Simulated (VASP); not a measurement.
W45H2: single-point calculation (part 3 of 6)

Continued. System: W45H2 (slab, 47 atoms in the cell). Method: Kohn-Sham DFT of a periodic cell, PBE with D3(BJ), VASP PAW PBE potentials, recommended, no spin polarisation (VASP 6.6.1); cutoff 400 eV, 4×4×1 k-mesh, methfessel-paxton of 0.1 eV. 

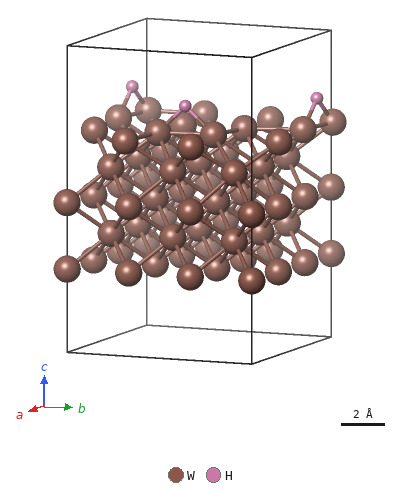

*The input geometry (ball-and-stick view of the cell of the calculation, with the vacuum cut short, seen slightly off an axis).*

**Parts of OUTCAR, continued**
```
     47     -37.6237      2.00000
     48     -37.6030      2.00000
     49     -37.5859      2.00000
     50     -37.5635      2.00000
     51     -37.5268      2.00000
     52     -37.5197      2.00000
     53     -37.4813      2.00000
     54     -37.4743      2.00000
     55     -37.4675      2.00000
     56     -37.4635      2.00000
     57     -37.4533      2.00000
     58     -37.4450      2.00000
     59     -37.4351      2.00000
     60     -37.4287      2.00000
     61     -37.4257      2.00000
     62     -37.4134      2.00000
     63     -37.4075      2.00000
     64     -37.4004      2.00000
     65     -37.3638      2.00000
     66     -37.3555      2.00000
     67     -37.3364      2.00000
     68     -37.3281      2.00000
     69     -37.3046      2.00000
     70     -37.2919      2.00000
     71     -37.2833      2.00000
     72     -37.2723      2.00000
     73     -37.2699      2.00000
     74     -37.2662      2.00000
     75     -37.2540      2.00000
     76     -37.2300      2.00000
     77     -37.2157      2.00000
     78     -37.2071      2.00000
     79     -37.1963      2.00000
     80     -37.1875      2.00000
     81     -37.1783      2.00000
     82     -37.1685      2.00000
     83     -37.1609      2.00000
     84     -37.1581      2.00000
     85     -37.1559      2.00000
     86     -37.1326      2.00000
     87     -37.1214      2.00000
     88     -37.1154      2.00000
     89     -37.1059      2.00000
     90     -37.0857      2.00000
     91     -37.0789      2.00000
     92     -37.0587      2.00000
     93     -37.0384      2.00000
     94     -37.0339      2.00000
     95     -37.0203      2.00000
     96     -37.0128      2.00000
     97     -37.0095      2.00000
     98     -36.9904      2.00000
     99     -36.9789      2.00000
    100     -36.9736      2.00000
    101     -36.9675      2.00000
    102     -36.9589      2.00000
    103     -36.9572      2.00000
    104     -36.9531      2.00000
    105     -36.9517      2.00000
    106     -36.9448      2.00000
    107     -36.9381      2.00000
    108     -36.9334      2.00000
    109     -36.9286      2.00000
    110     -36.9223      2.00000
    111     -36.9191      2.00000
    112     -36.9156      2.00000
    113     -36.9097      2.00000
    114     -36.9066      2.00000
    115     -36.8952      2.00000
    116     -36.8893      2.00000
    117     -36.8812      2.00000
    118     -36.8484      2.00000
    119     -36.8378      2.00000
    120     -36.8293      2.00000
    121     -36.7857      2.00000
    122     -36.7776      2.00000
    123     -36.7597      2.00000
    124     -36.7535      2.00000
    125     -36.7233      2.00000
    126     -36.7138      2.00000
    127     -36.7106      2.00000
    128     -36.7060      2.00000
    129     -36.6933      2.00000
    130     -36.6861      2.00000
    131     -36.6524      2.00000
    132     -36.6475      2.00000
    133     -36.6430      2.00000
    134     -36.6313      2.00000
    135     -36.6273      2.00000
    136     -36.6192      2.00000
    137     -36.6130      2.00000
    138     -36.6096      2.00000
    139     -36.5978      2.00000
    140     -36.5968      2.00000
    141     -36.5873      2.00000
    142     -36.5743      2.00000
    143     -36.5699      2.00000
    144     -36.5680      2.00000
    145     -36.5569      2.00000
    146     -36.5383      2.00000
    147     -36.5338      2.00000
    148     -36.5302      2.00000
    149     -36.5262      2.00000
    150     -36.5213      2.00000
    151     -36.5168      2.00000
    152     -36.5099      2.00000
    153     -36.5078      2.00000
    154     -36.4989      2.00000
    155     -36.4964      2.00000
    156     -36.4889      2.00000
    157     -36.4872      2.00000
    158     -36.4840      2.00000
    159     -36.4816      2.00000
    160     -36.4767      2.00000
    161     -36.4669      2.00000
    162     -36.4435      2.00000
    163     -36.4341      2.00000
    164     -36.4322      2.00000
    165     -36.4248      2.00000
    166     -36.4186      2.00000
    167     -36.4110      2.00000
    168     -36.4049      2.00000
    169     -36.3965      2.00000
    170     -36.3925      2.00000
    171     -36.3877      2.00000
    172     -36.3737      2.00000
    173     -36.3655      2.00000
    174     -36.3595      2.00000
    175     -36.3459      2.00000
    176     -36.3407      2.00000
    177     -36.3261      2.00000
    178     -36.3213      2.00000
    179     -36.3069      2.00000
    180     -36.2894      2.00000
    181      -7.4265      2.00000
    182      -6.2878      2.00000
    183      -5.7192      2.00000
    184      -5.3814      2.00000
    185      -5.3445      2.00000
    186      -5.0444      2.00000
    187      -4.7719      2.00000
    188      -4.7161      2.00000
    189      -4.6278      2.00000
    190      -4.6049      2.00000
    191      -4.5940      2.00000
    192      -4.4973      2.00000
    193      -4.3960      2.00000
    194      -4.2530      2.00000
    195      -4.1486      2.00000
    196      -4.1024      2.00000
    197      -4.0118      2.00000
    198      -3.9377      2.00000
    199      -3.8253      2.00000
    200      -3.7750      2.00000
    201      -3.7586      2.00000
    202      -3.6437      2.00000
    203      -3.6195      2.00000
    204      -3.6014      2.00000
    205      -3.3591      2.00000
    206      -3.3496      2.00000
    207      -3.2680      2.00000
    208      -3.2473      2.00000
    209      -3.0787      2.00000
    210      -3.0615      2.00000
    211      -3.0159      2.00000
    212      -2.9643      2.00000
    213      -2.9483      2.00000
    214      -2.9069      2.00000
    215      -2.8952      2.00000
    216      -2.8728      2.00000
    217      -2.8161      2.00000
    218      -2.7981      2.00000
    219      -2.7893      2.00000
    220      -2.7220      2.00000
    221      -2.6663      2.00000
    222      -2.6454      2.00000
    223      -2.5867      2.00000
    224      -2.5420      2.00000
    225      -2.5368      2.00000
    226      -2.4462      2.00000
    227      -2.4310      2.00000
    228      -2.3548      2.00000
    229      -2.3453      2.00000
    230      -2.2766      2.00000
    231      -2.2502      2.00000
    232      -2.1486      2.00000
    233      -1.9443      2.00000
    234      -1.8866      2.00000
    235      -1.8392      2.00000
    236      -1.8136      2.00000
    237      -1.7789      2.00000
    238      -1.7707      2.00000
    239      -1.7280      2.00000
    240      -1.7143      2.00000
    241      -1.6927      2.00000
    242      -1.6818      2.00000
    243      -1.6686      2.00000
    244      -1.6444      2.00000
    245      -1.6199      2.00000
    246      -1.5934      2.00000
    247      -1.5398      2.00000
    248      -1.5141      2.00000
    249      -1.5066      2.00000
    250      -1.4820      2.00000
    251      -1.4672      2.00000
    252      -1.4282      2.00000
    253      -1.3474      2.00000
    254      -1.3416      2.00000
    255      -1.3184      2.00000
    256      -1.2642      2.00000
    257      -1.2253      2.00000
    258      -1.1977      2.00000
    259      -1.1184      2.00000
    260      -1.0928      2.00000
    261      -1.0676      2.00000
    262      -1.0225      2.00000
    263      -1.0121      2.00000
    264      -0.9720      2.00000
    265      -0.9638      2.00000
    266      -0.8982      2.00000
    267      -0.8805      2.00000
    268      -0.8531      2.00000
    269      -0.7792      2.00000
    270      -0.7574      2.00000
    271      -0.7526      2.00000
    272      -0.7071      2.00000
    273      -0.6545      2.00000
    274      -0.5465      2.00000
    275      -0.5311      2.00000
    276      -0.4962      2.00000
    277      -0.4518      2.00000
    278      -0.4088      2.00000
    279      -0.3858      2.00000
    280      -0.3711      2.00000
    281      -0.3440      2.00000
    282      -0.3068      2.00000
    283      -0.2815      2.00000
    284      -0.2676      2.00000
    285      -0.1947      2.00000
    286      -0.1483      2.00000
    287      -0.1252      2.00000
    288      -0.0773      2.00000
    289      -0.0648      2.00000
    290      -0.0134      2.00000
    291       0.0171      2.00000
    292       0.0566      2.00000
    293       0.1207      2.00000
    294       0.1785      2.00000
    295       0.2740      2.00000
    296       0.3136      2.00000
    297       0.3418      2.00000
    298       0.3846      2.00000
    299       0.4174      2.00000
    300       0.4787      2.00000
    301       0.4982      2.00000
    302       0.5867      2.00000
    303       0.6139      2.00000
    304       0.6510      2.00000
    305       0.6773      2.00000
    306       0.6984      2.00000
    307       0.8400      2.00000
    308       0.8819      2.00000
    309       0.8926      2.00000
    310       0.9962      2.00011
    311       1.0466      2.00151
    312       1.0675      2.00383
    313       1.0972      2.01196
    314       1.1515      2.05133
    315       1.2962      1.16397
    316       1.3174      0.80721
    317       1.3209      0.74973
    318       1.3578      0.23917
    319       1.4043     -0.04668
    320       1.4182     -0.06723
    321       1.5241     -0.00849
    322       1.5633     -0.00166
    323       1.5702     -0.00119
    324       1.6666     -0.00000
    325       1.6922     -0.00000
    326       1.7843     -0.00000
    327       1.8280     -0.00000
    328       1.8954     -0.00000

 k-point     3 :       0.0000    0.2500    0.0000
  band No.  band energies     occupation
      1     -72.8239      2.00000
      2     -72.8092      2.00000
      3     -72.7966      2.00000
      4     -72.7791      2.00000
      5     -72.7766      2.00000
      6     -72.7669      2.00000
      7     -72.7619      2.00000
      8     -72.7575      2.00000
      9     -72.7568      2.00000
     10     -72.7521      2.00000
     11     -72.7430      2.00000
     12     -72.7410      2.00000
     13     -72.7369      2.00000
     14     -72.7329      2.00000
     15     -72.7179      2.00000
     16     -72.7063      2.00000
     17     -72.7019      2.00000
     18     -72.6959      2.00000
     19     -72.6944      2.00000
     20     -72.6934      2.00000
     21     -72.6863      2.00000
     22     -72.6836      2.00000
     23     -72.6800      2.00000
     24     -72.6762      2.00000
     25     -72.6755      2.00000
     26     -72.6738      2.00000
     27     -72.6681      2.00000
     28     -72.5869      2.00000
     29     -72.5813      2.00000
     30     -72.5798      2.00000
     31     -72.5758      2.00000
     32     -72.5753      2.00000
     33     -72.5743      2.00000
     34     -72.5740      2.00000
     35     -72.5737      2.00000
     36     -72.5712      2.00000
     37     -72.5693      2.00000
     38     -72.5657      2.00000
     39     -72.5632      2.00000
     40     -72.5610      2.00000
     41     -72.5559      2.00000
     42     -72.5525      2.00000
     43     -72.5387      2.00000
     44     -72.5259      2.00000
     45     -72.5151      2.00000
     46     -37.6416      2.00000
     47     -37.6237      2.00000
     48     -37.6031      2.00000
     49     -37.5861      2.00000
     50     -37.5634      2.00000
     51     -37.5267      2.00000
     52     -37.5198      2.00000
     53     -37.4813      2.00000
     54     -37.4744      2.00000
     55     -37.4677      2.00000
     56     -37.4633      2.00000
     57     -37.4532      2.00000
     58     -37.4449      2.00000
     59     -37.4349      2.00000
     60     -37.4287      2.00000
     61     -37.4256      2.00000
     62     -37.4133      2.00000
     63     -37.4076      2.00000
     64     -37.4004      2.00000
     65     -37.3638      2.00000
     66     -37.3556      2.00000
     67     -37.3365      2.00000
     68     -37.3280      2.00000
     69     -37.3045      2.00000
     70     -37.2918      2.00000
     71     -37.2833      2.00000
     72     -37.2723      2.00000
     73     -37.2698      2.00000
     74     -37.2663      2.00000
     75     -37.2541      2.00000
     76     -37.2300      2.00000
     77     -37.2156      2.00000
     78     -37.2071      2.00000
     79     -37.1962      2.00000
     80     -37.1874      2.00000
     81     -37.1783      2.00000
     82     -37.1687      2.00000
     83     -37.1608      2.00000
     84     -37.1580      2.00000
     85     -37.1559      2.00000
     86     -37.1325      2.00000
     87     -37.1215      2.00000
     88     -37.1154      2.00000
     89     -37.1059      2.00000
     90     -37.0857      2.00000
     91     -37.0790      2.00000
     92     -37.0586      2.00000
     93     -37.0383      2.00000
     94     -37.0341      2.00000
     95     -37.0202      2.00000
     96     -37.0129      2.00000
     97     -37.0096      2.00000
     98     -36.9903      2.00000
     99     -36.9789      2.00000
    100     -36.9735      2.00000
    101     -36.9675      2.00000
    102     -36.9589      2.00000
    103     -36.9573      2.00000
    104     -36.9530      2.00000
    105     -36.9518      2.00000
    106     -36.9448      2.00000
    107     -36.9381      2.00000
    108     -36.9334      2.00000
    109     -36.9287      2.00000
    110     -36.9225      2.00000
    111     -36.9189      2.00000
    112     -36.9155      2.00000
    113     -36.9097      2.00000
    114     -36.9066      2.00000
    115     -36.8953      2.00000
    116     -36.8895      2.00000
    117     -36.8813      2.00000
    118     -36.8486      2.00000
    119     -36.8374      2.00000
    120     -36.8292      2.00000
    121     -36.7857      2.00000
    122     -36.7775      2.00000
    123     -36.7598      2.00000
    124     -36.7534      2.00000
    125     -36.7233      2.00000
    126     -36.7137      2.00000
    127     -36.7106      2.00000
    128     -36.7063      2.00000
    129     -36.6933      2.00000
    130     -36.6861      2.00000
    131     -36.6525      2.00000
    132     -36.6475      2.00000
    133     -36.6433      2.00000
    134     -36.6312      2.00000
    135     -36.6274      2.00000
    136     -36.6190      2.00000
    137     -36.6129      2.00000
    138     -36.6094      2.00000
    139     -36.5978      2.00000
    140     -36.5968      2.00000
    141     -36.5873      2.00000
    142     -36.5743      2.00000
    143     -36.5700      2.00000
    144     -36.5681      2.00000
    145     -36.5570      2.00000
    146     -36.5382      2.00000
    147     -36.5338      2.00000
    148     -36.5304      2.00000
    149     -36.5262      2.00000
    150     -36.5213      2.00000
    151     -36.5168      2.00000
    152     -36.5098      2.00000
    153     -36.5078      2.00000
    154     -36.4988      2.00000
    155     -36.4963      2.00000
    156     -36.4888      2.00000
    157     -36.4872      2.00000
    158     -36.4838      2.00000
    159     -36.4816      2.00000
    160     -36.4768      2.00000
    161     -36.4670      2.00000
    162     -36.4436      2.00000
    163     -36.4342      2.00000
    164     -36.4320      2.00000
    165     -36.4249      2.00000
    166     -36.4186      2.00000
    167     -36.4111      2.00000
    168     -36.4048      2.00000
    169     -36.3965      2.00000
    170     -36.3924      2.00000
    171     -36.3877      2.00000
    172     -36.3738      2.00000
    173     -36.3656      2.00000
    174     -36.3594      2.00000
    175     -36.3456      2.00000
    176     -36.3410      2.00000
    177     -36.3261      2.00000
    178     -36.3213      2.00000
    179     -36.3068      2.00000
    180     -36.2894      2.00000
    181      -7.4265      2.00000
    182      -6.2878      2.00000
    183      -5.7192      2.00000
    184      -5.3818      2.00000
    185      -5.3442      2.00000
    186      -5.0442      2.00000
    187      -4.7720      2.00000
    188      -4.7166      2.00000
    189      -4.6276      2.00000
    190      -4.6049      2.00000
    191      -4.5942      2.00000
    192      -4.4971      2.00000
    193      -4.3949      2.00000
    194      -4.2538      2.00000
    195      -4.1483      2.00000
    196      -4.1026      2.00000
    197      -4.0120      2.00000
    198      -3.9378      2.00000
    199      -3.8253      2.00000
    200      -3.7748      2.00000
    201      -3.7581      2.00000
    202      -3.6440      2.00000
    203      -3.6194      2.00000
    204      -3.6017      2.00000
    205      -3.3590      2.00000
    206      -3.3495      2.00000
    207      -3.2682      2.00000
    208      -3.2473      2.00000
    209      -3.0786      2.00000
    210      -3.0612      2.00000
    211      -3.0160      2.00000
    212      -2.9643      2.00000
    213      -2.9481      2.00000
    214      -2.9075      2.00000
    215      -2.8946      2.00000
    216      -2.8727      2.00000
    217      -2.8166      2.00000
    218      -2.7979      2.00000
    219      -2.7894      2.00000
    220      -2.7216      2.00000
    221      -2.6661      2.00000
    222      -2.6456      2.00000
    223      -2.5869      2.00000
    224      -2.5417      2.00000
    225      -2.5373      2.00000
    226      -2.4464      2.00000
    227      -2.4308      2.00000
    228      -2.3557      2.00000
    229      -2.3445      2.00000
    230      -2.2763      2.00000
    231      -2.2504      2.00000
    232      -2.1488      2.00000
    233      -1.9440      2.00000
    234      -1.8861      2.00000
    235      -1.8393      2.00000
    236      -1.8137      2.00000
    237      -1.7794      2.00000
    238      -1.7705      2.00000
    239      -1.7280      2.00000
    240      -1.7141      2.00000
    241      -1.6928      2.00000
    242      -1.6809      2.00000
    243      -1.6687      2.00000
    244      -1.6444      2.00000
    245      -1.6199      2.00000
    246      -1.5936      2.00000
    247      -1.5397      2.00000
    248      -1.5142      2.00000
    249      -1.5065      2.00000
    250      -1.4818      2.00000
    251      -1.4667      2.00000
    252      -1.4287      2.00000
    253      -1.3474      2.00000
    254      -1.3418      2.00000
    255      -1.3186      2.00000
    256      -1.2643      2.00000
    257      -1.2251      2.00000
    258      -1.1982      2.00000
    259      -1.1183      2.00000
    260      -1.0929      2.00000
    261      -1.0678      2.00000
    262      -1.0225      2.00000
    263      -1.0120      2.00000
    264      -0.9719      2.00000
    265      -0.9639      2.00000
    266      -0.8982      2.00000
    267      -0.8804      2.00000
    268      -0.8530      2.00000
    269      -0.7787      2.00000
    270      -0.7579      2.00000
    271      -0.7530      2.00000
    272      -0.7071      2.00000
    273      -0.6544      2.00000
    274      -0.5461      2.00000
    275      -0.5311      2.00000
    276      -0.4965      2.00000
    277      -0.4521      2.00000
    278      -0.4091      2.00000
    279      -0.3851      2.00000
    280      -0.3713      2.00000
    281      -0.3436      2.00000
    282      -0.3068      2.00000
    283      -0.2817      2.00000
    284      -0.2676      2.00000
    285      -0.1947      2.00000
    286      -0.1488      2.00000
    287      -0.1250      2.00000
    288      -0.0773      2.00000
    289      -0.0651      2.00000
    290      -0.0133      2.00000
    291       0.0169      2.00000
    292       0.0564      2.00000
    293       0.1210      2.00000
    294       0.1784      2.00000
```

Run time: the PBE+D3(BJ) single point behind this (47 atoms in its input) took 34 min on 8 MPI ranks of AMD EPYC 9R45 (Zen 5). The command was `mpirun -np 8 vasp_std > vasp.out`. The host was shared, so the time is rough.
